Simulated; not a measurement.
**AlGaAs₂: band-structure calculation (part 2 of 2)**

The same run, continued: AlGaAs₂ (Pmn2₁, 8 atoms in the cell); DFT, HSE06, plane waves, PAW, no spin polarisation; cutoff 420 eV, 4×2×4 k-mesh, fixed occupations. The structure was built on a prototype by a generator; it need not be a known phase. The geometry comes from this level: r2SCAN.

Geometry of the input (Å; fractional positions):
```
4.0144  0.0000  0.0000
0.0000  8.0235  0.0000
0.0000  0.0000  5.6686
Al 0.0000  0.6250  -0.0008
As 0.5000  0.6250  0.7499
Al 0.5000  0.3750  0.4992
As 0.0000  0.3750  0.2499
Ga 0.0000  0.1243  0.0005
As 0.5000  0.1253  0.7503
Ga 0.5000  0.8757  0.5005
As 0.0000  0.8747  0.2503
```

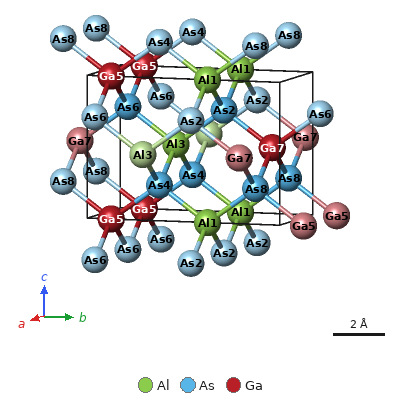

Figure 1. The structure (ball-and-stick view of the cell of the calculation, seen slightly off an axis; neighbours outside the cell are drawn fainter; atoms are numbered from 1 in the order of the input). An atom can appear more than once, as a periodic image.

**The program's output, continued**
```
SCF iter   1: F=—  HF=-28075.682259 eV  |F-HF|=—  |Δ(HF+E_count)|=         —  Δρ=5.61e-5  dr2=7.11e-6  ethr=1.13e-6  ⟨swp⟩=3.0  Hψ=2130  notcnv=0
preconditioner: auto → none  [insulator: Δε(μ)=2.061 eV  Ē_g=13.819 eV  n_scr=44 (ndim 8)  ℏωp=19.8 eV  f_vac=0.036]
SCF iter   2: F=—  HF=-28075.682263 eV  |F-HF|=—  |Δ(HF+E_count)|=   3.77e-6  Δρ=2.96e-5  dr2=1.46e-6  ethr=6.94e-9  ⟨swp⟩=4.2  Hψ=3841  notcnv=0
SCF iter   3: F=—  HF=-28075.682266 eV  |F-HF|=—  |Δ(HF+E_count)|=   3.18e-6  Δρ=1.56e-5  dr2=5.61e-7  ethr=9.48e-10  ⟨swp⟩=4.6  Hψ=3124  notcnv=0  defer=4
SCF iter   4: F=—  HF=-28075.682266 eV  |F-HF|=—  |Δ(HF+E_count)|=   1.19e-7  Δρ=2.27e-6  dr2=2.29e-8  ethr=5.22e-10  ⟨swp⟩=3.0  Hψ=2393  notcnv=0
SCF iter   5: F=—  HF=-28075.682266 eV  |F-HF|=—  |Δ(HF+E_count)|=   1.15e-7  Δρ=1.70e-6  dr2=1.03e-8  ethr=1.11e-11  ⟨swp⟩=5.5  Hψ=3614  notcnv=0  defer=10
SCF iter   6: F=—  HF=-28075.682266 eV  |F-HF|=—  |Δ(HF+E_count)|=   1.87e-8  Δρ=6.63e-7  dr2=1.22e-9  ethr=9.46e-12  ⟨swp⟩=4.0  Hψ=3207  notcnv=0
SCF iter   7: F=-28075.682266 eV  HF=-28075.682266 eV  |F-HF|=4.37e-11  |Δ(HF+E_count)|=   1.32e-9  Δρ=1.15e-7  dr2=8.50e-10  ethr=1.25e-12 (applied; sched 1.00e-12)  ⟨swp⟩=4.0  Hψ=3174  notcnv=0
SCF 3 converged in 7 iterations: F = -28075.682266 eV  dr2 = 8.50e-10
  Residual-converged pass: ⟨swp⟩=2.0  Hψ=1752  notcnv=0  max |occ|·‖R‖ = 7.6e-7 eV (tolerance 8.9e-7 eV)  dr2=8.51e-10  dr2_onsite=1.99e-11  max |Δocc| = 0.0e0
hybrid outer 2: dexx = +4.346e-6 eV, tail = 1.10e-7 eV, Δε = 2.71e-3 eV (about 9.52e-5 eV left of the loop's levels), ΔF = 3.68e-3 eV/Å (tail 9.55e-4)
Exchange kernel: α = 0.2500, screened, ω = 0.2079 Å⁻¹, Wigner–Seitz truncation, v(0) = 1038.8932 eV·Å³, q-mesh 4×2×4, nearest image of the exchange supercell L = 16.05 Å, pair-density grid 20×36×24, without the augmentation charges, whose exchange is taken in its separable form by FFT convolution over the k-point mesh (sized by the pseudopotential files, 27×54×40 at the most), smooth part of the exact exchange by density-matrix convolution
Frozen-core exchange: fock
SCF iter   1: F=—  HF=-28075.682266 eV  |F-HF|=—  |Δ(HF+E_count)|=         —  Δρ=1.88e-6  dr2=6.47e-9  ethr=5.97e-10  ⟨swp⟩=5.2  Hψ=2282  notcnv=0
preconditioner: auto → none  [insulator: Δε(μ)=2.061 eV  Ē_g=13.818 eV  n_scr=44 (ndim 8)  ℏωp=19.8 eV  f_vac=0.036]
SCF iter   2: F=-28075.682266 eV  HF=-28075.682266 eV  |F-HF|=1.93e-10  |Δ(HF+E_count)|=  1.60e-10  Δρ=5.04e-7  dr2=1.92e-9  ethr=4.62e-12  ⟨swp⟩=4.2  Hψ=3341  notcnv=0
SCF 4 converged in 2 iterations: F = -28075.682266 eV  dr2 = 1.92e-9
  Residual-converged pass: ⟨swp⟩=2.0  Hψ=1717  notcnv=0  max |occ|·‖R‖ = 1.6e-6 eV (tolerance 1.7e-6 eV)  dr2=1.92e-9  dr2_onsite=2.50e-10  max |Δocc| = 0.0e0
```

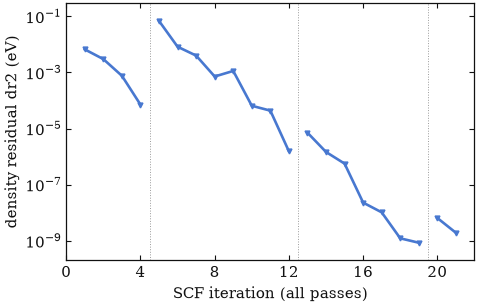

Figure 2. Convergence of the self-consistent field: density residual dr2 against the SCF iteration. The run starts with a semilocal functional; after that each stretch between dotted lines is one SCF of the hybrid functional between two exact rebuilds of the exchange operator by the outer loop. Early passes are stopped at a loose threshold. The passes take 4, 8, 7 and 2 iterations.

```
hybrid outer 3: dexx = +1.762e-9 eV, tail = 4.37e-9 eV, Δε = 6.59e-5 eV (about 2.31e-5 eV left of the loop's levels), ΔF = 3.22e-5 eV/Å (tail 1.18e-4)
the search or the solves at the SCF's close seem to have found levels that the self-consistency loop had missed (the run counts 1). By its estimate they hold under 1e-12 electrons; where the run keeps them, the occupations were computed again with them
NSCF: frozen V_eff on 8 k-points
hybrid SCF converged: 3 outer / 17 inner (+4 warm-up), last move |dexx| = 1.76e-9 eV, tail = 4.37e-9 eV
Stability not checked: this state was not tested for a lower state beside it, because the functional holds exact exchange (a hybrid, or Hartree-Fock), whose exchange loop this test does not read (fock_operator; see scf.lower_state_search)
Free energy (F): -28075.682266 eV
Frozen-core exchange: fock
Harris-Foulkes:  -28075.682266 eV  (|F-HF|=1.93e-10)
Internal energy: -28075.682266 eV  (E = F + TS)
E sigma→0 (E₀):  -28075.682266 eV
Fermi energy:    6.761324 eV
--- Per-component energies (eV) ---
  E_band       = -1419.098460
  E_kinetic    = 687.209333
  E_local      = -12885.514853  (includes V_loc(G=0)·N_el)
  E_nonlocal   = -1810.955554
  E_hartree    = 6621.884196
  E_xc         = -431.653967
  E_vxc        = -394.865015  (∫ρ·V_xc dr)
  E_exx        = -348.587677  (= α·E_x^exact, valence–valence)
  E_paw        = -12014.508804  (= ΣΔE_a)
  E_vpaw       = 438.436089  (= ΣTr[D̂ρ^β])
  E_aug_tail   = -0.000250  (compensation charges beyond the density's cutoff)
  E_ewald      = -7890.648511
  E_core_change = -2.906179  (= ΣΔE_core)
  E_smearing   = -0.000000  (= −TS)
  E_closure    = -0.000000  (closes the sum)
  Σ components = -28075.682266   (vs F -28075.682266, Δ=3.64e-12)
--- Forces (eV/Å), atoms counted from 1 ---
  atom   1  Al     0.00000000     0.00076065     0.01236736
  atom   2  As     0.00000000    -0.01551017     0.00962681
  atom   3  Al     0.00000000    -0.00076065     0.01236736
  atom   4  As     0.00000000     0.01551017     0.00962681
  atom   5  Ga     0.00000000     0.00426894    -0.00674737
  atom   6  As     0.00000000     0.01955727    -0.01525097
  atom   7  Ga     0.00000000    -0.00426894    -0.00674737
  atom   8  As     0.00000000    -0.01955727    -0.01525097
  max |Σ_I F_I| component: 8.36e-6 eV/Å
--- Stress (GPa, compression-positive) ---
        0.713286       0.000000       0.000000
        0.000000       0.769380       0.000000
        0.000000       0.000000      -0.034306
  P = ⅓ Tr σ = 0.4828 GPa (4.828 kbar)
--- Band table (eV; the first three rows and the last of 18) ---
  k-point 0: bands = ["-31.4559", "-31.4553", "-31.4550", "-31.4544", "-31.4347", "-31.4343", "-31.4316", "-31.4313", "-31.4271", "-31.4268", "-31.3107", "-31.3101", "-31.2992", "-31.2990", "-31.2988", "-31.2985", "-31.2830", "-31.2826", "-31.2793", "-31.2792", "-10.4882", "-10.4561", "-10.4479", "-10.4332", "-10.4198", "-10.4119", "-10.3795", "-10.3689", "-10.3628", "-10.3582", "-6.7029", "-5.0639", "-5.0476", "-4.2279", "0.0001", "1.2675", "1.4075", "3.4208", "3.4259", "4.1127", "4.1257", "5.5857", "5.5989", "6.7448", "6.7487", "6.7613", "8.8226", "8.8426", "9.3661", "10.6668", "10.6995", "11.5765"]
  k-point 1: bands = ["-31.4558", "-31.4554", "-31.4549", "-31.4545", "-31.4347", "-31.4343", "-31.4316", "-31.4314", "-31.4270", "-31.4268", "-31.3106", "-31.3101", "-31.2991", "-31.2989", "-31.2989", "-31.2986", "-31.2830", "-31.2827", "-31.2793", "-31.2793", "-10.4837", "-10.4611", "-10.4450", "-10.4307", "-10.4254", "-10.4157", "-10.3774", "-10.3697", "-10.3616", "-10.3584", "-6.4601", "-5.0372", "-4.9931", "-4.7743", "0.3918", "0.5817", "1.2208", "4.3723", "4.3773", "4.5120", "4.5579", "5.1770", "5.6089", "5.6395", "6.1434", "6.1611", "9.0233", "9.7444", "9.8392", "10.2839", "10.7040", "10.9056"]
  k-point 2: bands = ["-31.4556", "-31.4556", "-31.4547", "-31.4547", "-31.4345", "-31.4345", "-31.4315", "-31.4315", "-31.4269", "-31.4269", "-31.3104", "-31.3104", "-31.2990", "-31.2990", "-31.2987", "-31.2987", "-31.2828", "-31.2828", "-31.2793", "-31.2793", "-10.4726", "-10.4726", "-10.4365", "-10.4365", "-10.4238", "-10.4238", "-10.3728", "-10.3728", "-10.3596", "-10.3596", "-5.7749", "-5.7749", "-4.9320", "-4.9320", "0.1104", "0.1104", "2.9331", "2.9331", "5.0984", "5.0984", "5.1195", "5.1195", "5.6944", "5.6944", "5.7170", "5.7170", "8.9479", "8.9479", "9.8363", "9.8363", "11.1116", "11.1116"]
  k-point 17: bands = ["-31.4559", "-31.4559", "-31.4539", "-31.4539", "-31.4343", "-31.4343", "-31.4312", "-31.4312", "-31.4271", "-31.4271", "-31.3101", "-31.3101", "-31.2990", "-31.2990", "-31.2989", "-31.2989", "-31.2818", "-31.2818", "-31.2795", "-31.2795", "-10.4844", "-10.4844", "-10.4337", "-10.4337", "-10.4138", "-10.4138", "-10.3686", "-10.3686", "-10.3657", "-10.3657", "-4.6852", "-4.6852", "-4.5465", "-4.5465", "0.0233", "0.0233", "0.7682", "0.7682", "3.5053", "3.5053", "3.7118", "3.7118", "4.8509", "4.8509", "4.9584", "4.9584", "10.6573", "10.6573", "11.2150", "11.2150", "11.6059", "11.6059"]
```

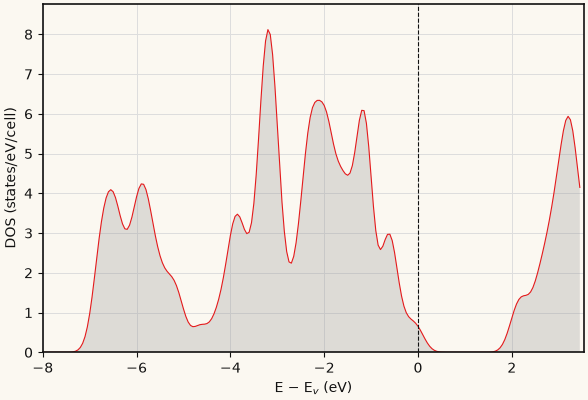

Figure 3. Density of states (the curve is built from the levels of the k mesh with Gaussians 0.4 eV wide, which also blur the band edges), with energies from the valence-band top. There is a gap of 2.06 eV on the k-point mesh. Small ripples come from the finite k-point mesh.

The HSE06 single point behind this (8 atoms in its input) needed 2.3 min on 4 threads of AMD EPYC 7B13 (Zen 3), with a peak memory of 3.6 GiB. The command was `dft run input.yaml --threads 4 --pin off --max-ram 6451MiB --backend cpu --events-out ev --progress --plain --runs-dir out`. The host was shared with other jobs. The program was a development build.
